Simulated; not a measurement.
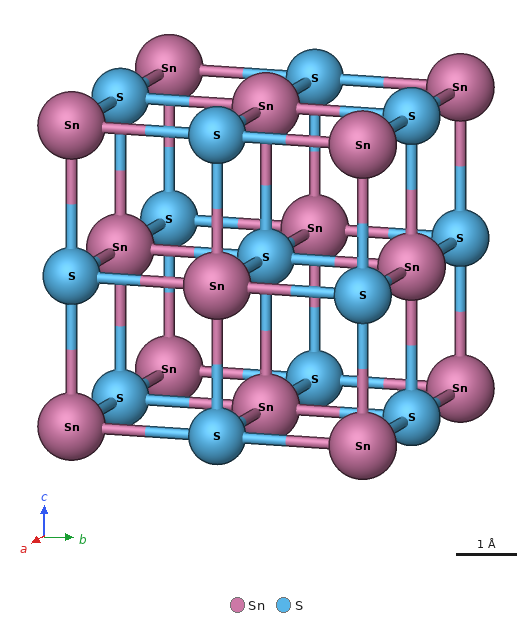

Fig. 1: The starting structure (ball-and-stick view of the cell 4 times as large as that of the calculation, set on its symmetry axes, seen slightly off an axis). Near neighbours in the crystal (not all of them lie inside the picture): Sn has 6 S at 2.60 Å; S has 6 Sn at 2.60 Å.

# Run report: SnS, geometry relaxation

The run: geometry relaxation of SnS (Fm-3m, 2 atoms in the cell). Method and program: DFT, PBE, PAW with the program's default frozen-core files, scalar-relativistic, no spin polarisation.

The structure was built on a prototype by a generator; it need not be a known phase. Its volume is 0.70 times that of the source entry. It belongs to a series of runs on one base structure; here: rocksalt relaxed under pressure, PAW files.

**What the program printed**
```
Engine: dft, x86_64-unknown-linux-gnu
Pseudopotentials: kind: paw
Pseudopotential: Sn, paw, valence charge 14, recommended cutoff 420 eV (normal), Sn.paw
Pseudopotential: S, paw, valence charge 6, recommended cutoff 420 eV (normal), S.paw
Functional definition: PBE
  parameter kappa = 0.804
  parameter beta = 0.06672455060314922
  exchange = pbe_x(kappa = kappa, mu = beta*pi^2/3)
  correlation = pbe_c(beta = beta)
Crystal: 2 atoms, lattice volume = 35.022 Å³
Basis set: ecut = 420 eV, 701 PW (Γ), exchange–correlation on 50×50×50 points (8 copies of the dense FFT grid, shifted against one another)
Bands: 14, of which v1, the nominal top of the filled ones, is band 10 counted from 1 (9 counted from 0)
Symmetry: 48 space group operations
Space group: Fm-3m (ITA 225), of the structure as read, at distance tolerance 3.3e-5 Å
k-points: 120 of 3375
Non-local potential: Sn, projectors of the file, l = 0: 2, l = 1: 2, l = 2: 2, l = 3: 2
Non-local potential: S, projectors of the file, l = 0: 2, l = 1: 2, l = 2: 2
PAW form: soft (Blöchl's): semilocal exchange-correlation on the pseudo side does not see the compensation charge
PAW one-centre angular grid: Sn, 590 points (default); XC on 64 Gauss nodes
PAW one-centre angular grid: S, 110 points (default); XC on 64 Gauss nodes
Initial density: superposition of atomic densities (neutral atoms: chi_scale 0, normalization atom), corrected by the library's trained network
Initial wavefunctions: pseudopotential atomic-orbital guess
Functional: x = pbe(κ = 0.804, μ = 0.2195149727645171), c = pbe(β = 0.06672455060314922)
SCF iter   1: F=—  HF=-6925.748869 eV  |F-HF|=—  |Δ(HF+E_count)|=         —  Δρ=1.96e-3  dr2=1.31e-3  ethr=1.77e-3  ⟨swp⟩=5.7  Hψ=9867  notcnv=0
preconditioner: auto → Kerker (q_TF=auto, 2.485 Å⁻¹)  [metal: Δε(μ)=0.043 eV  Ē_g=18.849 eV  σ=0.080 eV  W_gap=0.13  n_scr=14 (ndim 8)  ℏωp=28.1 eV  f_vac=0.000  D(μ)=0.28/eV (n_scr^D=0)]
SCF iter   2: F=—  HF=-6925.747308 eV  |F-HF|=—  |Δ(HF+E_count)|=   1.56e-3  Δρ=9.41e-4  dr2=2.84e-4  ethr=6.55e-6  ⟨swp⟩=2.5  Hψ=3775  notcnv=0
SCF iter   3: F=—  HF=-6925.747372 eV  |F-HF|=—  |Δ(HF+E_count)|=   6.35e-5  Δρ=3.57e-4  dr2=2.72e-5  ethr=1.42e-6  ⟨swp⟩=2.0  Hψ=2873  notcnv=0
SCF iter   4: F=—  HF=-6925.747400 eV  |F-HF|=—  |Δ(HF+E_count)|=   2.80e-5  Δρ=1.57e-4  dr2=6.48e-6  ethr=1.36e-7  ⟨swp⟩=2.0  Hψ=2860  notcnv=0
SCF iter   5: F=—  HF=-6925.747400 eV  |F-HF|=—  |Δ(HF+E_count)|=   1.54e-7  Δρ=3.17e-5  dr2=3.01e-7  ethr=3.24e-8  ⟨swp⟩=2.1  Hψ=2851  notcnv=0
SCF iter   6: F=-6925.747400 eV  HF=-6925.747400 eV  |F-HF|=4.78e-9  |Δ(HF+E_count)|=   2.06e-7  Δρ=5.12e-6  dr2=8.89e-9  ethr=5.00e-10  ⟨swp⟩=5.7  Hψ=7531  notcnv=0
SCF 1 converged in 6 iterations: F = -6925.747400 eV  dr2 = 8.89e-9
  greatest PAW one-centre occupation: 0.993 electrons in one spin orbital (limit 2), on the Sn atom at site 0 (counted from 0), in its partial waves of l = 2
relax step   1: F+E_penalty+E_count = -6925.74740025 eV  Δ(F+E_penalty+E_count) = +0.000e0 eV  max|allowed force component| = 1.788e-29 eV/Å  Δτ_max = 0.0000 Å  P = +38.886 GPa  Ω = 35.022 Å³  (6 SCF iters, dr2 threshold 1.00e-7 eV, accepted)
Crystal: 2 atoms, lattice volume = 34.978 Å³
Initial density: handed on by an earlier stage of this run
Initial wavefunctions: those handed on with the density
iter 1 solved again at ethr=5.12e-9 eV; its pass at ethr=3.10e-3 eV (dr2=1.02e-6 eV) is discarded
SCF iter   1: F=—  HF=-6925.736882 eV  |F-HF|=—  |Δ(HF+E_count)|=         —  Δρ=4.32e-5  dr2=5.48e-7  ethr=5.12e-9  ⟨swp⟩=2.7  Hψ=11157  notcnv=0
preconditioner: auto → Kerker (q_TF=auto, 2.486 Å⁻¹)  [metal: Δε(μ)=0.058 eV  Ē_g=18.862 eV  σ=0.080 eV  W_gap=0.18  n_scr=14 (ndim 8)  ℏωp=28.1 eV  f_vac=0.000  D(μ)=0.28/eV (n_scr^D=0)]
SCF iter   2: F=—  HF=-6925.736908 eV  |F-HF|=—  |Δ(HF+E_count)|=   2.54e-5  Δρ=2.83e-5  dr2=2.51e-7  ethr=2.74e-9  ⟨swp⟩=1.0  Hψ=1680  notcnv=0
SCF iter   3: F=-6925.736908 eV  HF=-6925.736908 eV  |F-HF|=4.30e-9  |Δ(HF+E_count)|=   6.68e-8  Δρ=5.16e-6  dr2=1.16e-8  ethr=1.64e-10  ⟨swp⟩=3.3  Hψ=6071  notcnv=0
SCF 2 converged in 3 iterations: F = -6925.736908 eV  dr2 = 1.16e-8
relax step   2: F+E_penalty+E_count = -6925.73690761 eV  Δ(F+E_penalty+E_count) = +1.049e-2 eV  max|allowed force component| = 9.466e-30 eV/Å  Δτ_max = 0.0000 Å  P = +39.118 GPa  Ω = 34.978 Å³  energy of the carried Pulay correction = +2.019e-5 eV  (3 SCF iters, dr2 threshold 3.28e-8 eV, rejected (line search))
Crystal: 2 atoms, lattice volume = 35.000 Å³
iter 1 solved again at ethr=8.42e-10 eV; its pass at ethr=3.10e-3 eV (dr2=1.68e-7 eV) is discarded
SCF iter   1: F=—  HF=-6925.742205 eV  |F-HF|=—  |Δ(HF+E_count)|=         —  Δρ=1.99e-5  dr2=7.66e-8  ethr=8.42e-10  ⟨swp⟩=3.0  Hψ=11271  notcnv=0
preconditioner: auto → Kerker (q_TF=auto, 2.485 Å⁻¹)  [metal: Δε(μ)=0.055 eV  Ē_g=18.859 eV  σ=0.080 eV  W_gap=0.17  n_scr=14 (ndim 8)  ℏωp=28.1 eV  f_vac=0.000  D(μ)=0.28/eV (n_scr^D=0)]
SCF iter   2: F=—  HF=-6925.742230 eV  |F-HF|=—  |Δ(HF+E_count)|=   2.54e-5  Δρ=1.24e-5  dr2=3.12e-8  ethr=3.83e-10  ⟨swp⟩=1.0  Hψ=1680  notcnv=0
SCF iter   3: F=—  HF=-6925.742230 eV  |F-HF|=—  |Δ(HF+E_count)|=   1.02e-8  Δρ=1.81e-6  dr2=1.25e-9  ethr=1.56e-10  ⟨swp⟩=1.5  Hψ=1925  notcnv=0
SCF iter   4: F=—  HF=-6925.742230 eV  |F-HF|=—  |Δ(HF+E_count)|=  3.77e-10  Δρ=6.02e-7  dr2=1.49e-10  ethr=6.25e-12  ⟨swp⟩=2.1  Hψ=2155  notcnv=0
SCF iter   5: F=—  HF=-6925.742230 eV  |F-HF|=—  |Δ(HF+E_count)|=  2.55e-11  Δρ=2.05e-7  dr2=1.31e-11  ethr=1.00e-12  ⟨swp⟩=2.7  Hψ=2376  notcnv=0
SCF iter   6: F=-6925.742230 eV  HF=-6925.742230 eV  |F-HF|=0.00e0  |Δ(HF+E_count)|=  5.46e-12  Δρ=3.22e-8  dr2=2.76e-13  ethr=1.00e-12  ⟨swp⟩=5.1  Hψ=6385  notcnv=0
SCF 3 converged in 6 iterations: F = -6925.742230 eV  dr2 = 2.76e-13
relax step   3: F+E_penalty+E_count = -6925.74223002 eV  Δ(F+E_penalty+E_count) = +5.170e-3 eV  max|allowed force component| = 1.394e-29 eV/Å  Δτ_max = 0.0000 Å  P = +39.000 GPa  Ω = 35.000 Å³  energy of the carried Pulay correction = +9.959e-6 eV  (6 SCF iters, accepted)
Initial wavefunctions: pseudopotential atomic-orbital guess (no wavefunctions were taken with the density)
iter 1 solved again at ethr=4.19e-7 eV; its pass at ethr=3.10e-3 eV (dr2=8.39e-5 eV) is discarded
SCF iter   1: F=—  HF=-6925.742203 eV  |F-HF|=—  |Δ(HF+E_count)|=         —  Δρ=1.22e-6  dr2=2.38e-10  ethr=4.19e-7  ⟨swp⟩=2.5  Hψ=13892  notcnv=0
eigensolver tolerance schedule: the retry pair's looser diagonalisation over-reported the residual by 352840.69 of it (diagonalisation noise at an unbounded share of the residual, at the tolerance the schedule requests for it); recorded, not acted on — ethr = c·dr2/N_el stays at c = 1.0e-1
SCF iter   2: F=—  HF=-6925.742225 eV  |F-HF|=—  |Δ(HF+E_count)|=   2.19e-5  Δρ=6.72e-7  dr2=6.83e-11  ethr=1.19e-12  ⟨swp⟩=3.9  Hψ=4510  notcnv=0
SCF iter   3: F=—  HF=-6925.742225 eV  |F-HF|=—  |Δ(HF+E_count)|=  1.64e-11  Δρ=4.41e-7  dr2=2.72e-11  ethr=1.00e-12  ⟨swp⟩=1.0  Hψ=1680  notcnv=0
SCF iter   4: F=-6925.742225 eV  HF=-6925.742225 eV  |F-HF|=1.82e-12  |Δ(HF+E_count)|=  6.37e-12  Δρ=1.30e-7  dr2=2.62e-12  ethr=1.00e-12  ⟨swp⟩=4.8  Hψ=7586  notcnv=0
SCF 4 converged in 4 iterations: F = -6925.742225 eV  dr2 = 2.62e-12
relax step   4: F+E_penalty+E_count = -6925.74222525 eV  Δ(F+E_penalty+E_count) = +4.770e-6 eV  max|allowed force component| = 1.722e-29 eV/Å  Δτ_max = 0.0000 Å  P = +39.000 GPa  Ω = 35.000 Å³  stress off target by 1.71e-4 GPa  SCF on the basis re-selected at this cell (its energy is not comparable with the rows above)  (4 SCF iters)
```

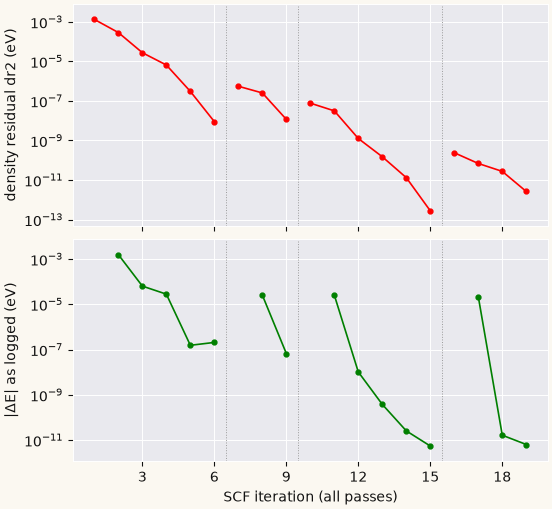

Fig. 2: Convergence of the self-consistent field: density residual dr2 and size of the energy change against the SCF iteration. The dotted lines part the SCF passes of the relaxation: geometry steps, rejected trials and re-solves on a re-selected basis. The passes take 6, 3, 6 and 4 iterations.

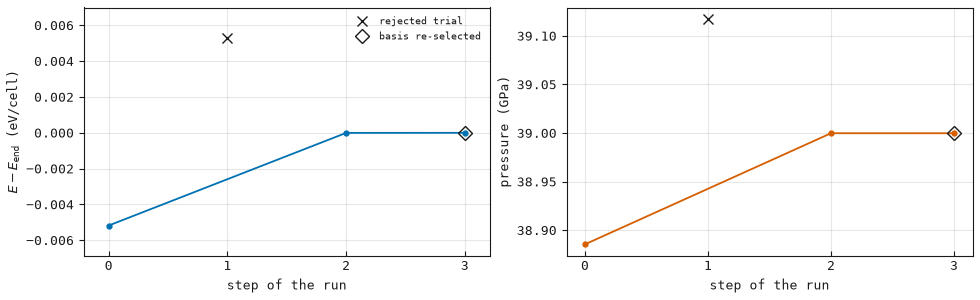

Fig. 3: Progress of the relaxation, step by step (the first geometry is step 0 here and step 1 in the log). The energy rises by 5.2 meV per cell of the calculation in 2 geometry steps. All forces vanish by symmetry, so only the cell relaxes. Pressure: 38.89 GPa at the start and 39.00 GPa at the end. The line search rejected the trial step at point 1 (counted from 0) and went back. The atoms keep their places relative to the cell (all moves are under 0.005 Å). A last SCF at the same geometry on a re-selected plane-wave basis shifts the energy by +0.0 meV per cell of the calculation.

```
basis re-selected at this cell: Δ(F+E_penalty+E_count) = +4.770e-6 eV, ΔP = -0.000 GPa vs the last step (what re-selecting the basis moved, of the pressure what is left beyond the Pulay correction that the steps carried, after the strain that the cell walked since its last selection, with what the two solves' SCF thresholds leave and, on support functions, any second-order correction that the steps lacked; it is no measure of the basis error at this ecutwfc). This SCF's stress stands 1.71e-4 GPa from its target on what of the cell is left free (relax.cell.stress_tol is 3.00e-2 GPa) and its largest allowed force component is 1.72e-29 eV/Å (relax.f_tol is 5.00e-3 eV/Å): within both
SCF converged after 4 iterations
Free energy (F): -6925.742225 eV
Harris-Foulkes:  -6925.742225 eV  (|F-HF|=1.82e-12)
Internal energy: -6925.736203 eV  (E = F + TS)
E sigma→0 (E₀):  -6925.739214 eV
Entropy (-TS):   -0.006022 eV (-3.011 meV/atom)
Fermi energy:    14.577915 eV
--- Per-component energies (eV) ---
  E_band       = -7.530790
  E_kinetic    = 303.512989
  E_local      = -794.728626  (includes V_loc(G=0)·N_el)
  E_nonlocal   = -2.867239
  E_hartree    = 516.881873
  E_xc         = -485.069674
  E_vxc        = -190.446607  (∫ρ·V_xc dr)
  E_paw        = -4734.731093  (= ΣΔE_a)
  E_vpaw       = -356.765050  (= ΣTr[D̂ρ^β])
  E_aug_tail   = 0.000001  (compensation charges beyond the density's cutoff)
  E_ewald      = -1728.734433
  E_smearing   = -0.006022  (= −TS)
  E_closure    = 0.000000  (closes the sum)
  Σ components = -6925.742225   (vs F -6925.742225, Δ=0.00e0)
--- Forces (eV/Å), atoms counted from 1 ---
  atom   1  Sn     0.00000000    -0.00000000     0.00000000
  atom   2  S     -0.00000000     0.00000000    -0.00000000
  max |Σ_I F_I| component: 3.29e-29 eV/Å
--- Stress (GPa, compression-positive) ---
       38.999829      -0.000000      -0.000000
       -0.000000      38.999829      -0.000000
       -0.000000      -0.000000      38.999829
  P = ⅓ Tr σ = 38.9998 GPa (389.998 kbar)
--- Band table (eV; the first three rows and the last of 120) ---
  k-point 0: bands = ["-7.7478", "-7.7478", "-7.7378", "-7.7378", "-7.7378", "-2.8821", "10.3188", "10.3188", "10.3188", "10.9097", "19.3934", "19.3934", "19.3934", "20.6503"]
  k-point 1: bands = ["-7.7493", "-7.7493", "-7.7377", "-7.7354", "-7.7354", "-2.8236", "9.4131", "10.3282", "10.3282", "11.7464", "18.8663", "19.2924", "19.2924", "20.1653"]
  k-point 2: bands = ["-7.7548", "-7.7548", "-7.7372", "-7.7271", "-7.7271", "-2.6501", "8.2425", "10.3573", "10.3573", "12.6901", "18.0450", "18.5354", "18.5354", "20.1667"]
  k-point 119: bands = ["-7.8959", "-7.7475", "-7.7200", "-7.7064", "-7.6423", "0.1417", "5.6043", "6.5320", "7.0377", "13.2378", "16.2765", "18.4198", "18.9208", "23.1764"]
--- Relaxed structure (3 steps of the walk, 2 accepted, 1 SCFs on fresh bases) ---
  F+E_penalty+E_count = -6925.74222525 eV   max|allowed force component| = 1.722e-29 eV/Å   (the final SCF, on the basis selected at the relaxed cell)
  cell:  # Å, volume = 35.0004 Å³
    - [-5.795985687418734e-34, 2.5962557724500814, 2.5962557724500814]
    - [2.5962557724500814, -9.171669659212063e-34, 2.5962557724500814]
    - [2.5962557724500814, 2.5962557724500814, -4.776911280839616e-34]
  atoms:
    - { symbol: Sn, position: [1.1567510987340174e-47, -1.0258292161628639e-47, -1.0820954340393555e-47] }
    - { symbol: S, position: [0.5000000000000001, 0.5000000000000001, 0.5000000000000001] }
```

**Trajectory as extended XYZ (Å, eV, eV/Å), 4 frames, from step=1 to step=4**
```
2
Lattice="0.0000 2.5968 2.5968 2.5968 0.0000 2.5968 2.5968 2.5968 0.0000" Properties=species:S:1:pos:R:3:forces:R:3 step=1 energy=-6925.74740 pressure_GPa=38.89
Sn    0.0000    0.0000    0.0000    0.0000   0.0000   0.0000
S     2.5968    2.5968    2.5968    0.0000   0.0000   0.0000
2
Lattice="0.0000 2.5957 2.5957 2.5957 0.0000 2.5957 2.5957 2.5957 0.0000" Properties=species:S:1:pos:R:3:forces:R:3 step=2 energy=-6925.73691 pressure_GPa=39.12 accepted=F
Sn    0.0000    0.0000    0.0000    0.0000   0.0000   0.0000
S     2.5957    2.5957    2.5957    0.0000   0.0000   0.0000
2
Lattice="0.0000 2.5963 2.5963 2.5963 0.0000 2.5963 2.5963 2.5963 0.0000" Properties=species:S:1:pos:R:3:forces:R:3 step=3 energy=-6925.74223 pressure_GPa=39.00
Sn    0.0000    0.0000    0.0000    0.0000   0.0000   0.0000
S     2.5963    2.5963    2.5963    0.0000   0.0000   0.0000
2
Lattice="0.0000 2.5963 2.5963 2.5963 0.0000 2.5963 2.5963 2.5963 0.0000" Properties=species:S:1:pos:R:3:forces:R:3 step=4 energy=-6925.74222 pressure_GPa=39.00
Sn    0.0000    0.0000    0.0000    0.0000   0.0000   0.0000
S     2.5963    2.5963    2.5963    0.0000   0.0000   0.0000
```

This output came from the following input.

**Input**
```yaml
crystal:
  lattice:
    - [0.0, 2.5967826344, 2.5967826344]
    - [2.5967826344, 0.0, 2.5967826344]
    - [2.5967826344, 2.5967826344, 0.0]
  atoms:
    - { symbol: Sn, position: [0.0, 0.0, 0.0] }
    - { symbol: S, position: [0.5, 0.5, 0.5] }
kpoints:
  mp_grid: { grid: [15, 15, 15] }
scf:
  occupations: { method: fermi_dirac, width: 0.08 }
hamiltonian:
  xc: pbe
  pseudopotentials: { kind: paw }
output:
  forces: true
  stress: true
  eigenvalues: true
relax:
  f_tol: 0.005
  max_steps: 40
  cell: { p_target: 39.0, stress_tol: 0.03 }
```

Run as:
```bash
dft run input.yaml --threads 1 --pin off --max-ram 3584MiB --backend cpu --events-out ev --progress --plain --runs-dir out
```

**Summary**

```csv
quantity,value
outcome,converged
space group (tolerance 0.01 Å),Fm-3m (225)
electrons treated,20
free energy,−6925.7422 eV
Fermi energy,14.578 eV
pressure,39.00 GPa
final volume,35.00 Å³
largest force (length of the vector) at the end,under 0.001 eV/Å
final cell,"a = 3.672 Å, b = 3.672 Å, c = 3.672 Å, α = 60.00°, β = 60.00°, γ = 60.00°"
hardware,"1 thread of Intel Xeon (Granite Rapids), 64 GiB of memory available, shared host"
wall time,7.3 s
peak memory,0.41 GiB
```

The cell was relaxed to the target pressure of the input; what is minimised is then the enthalpy E + pV.
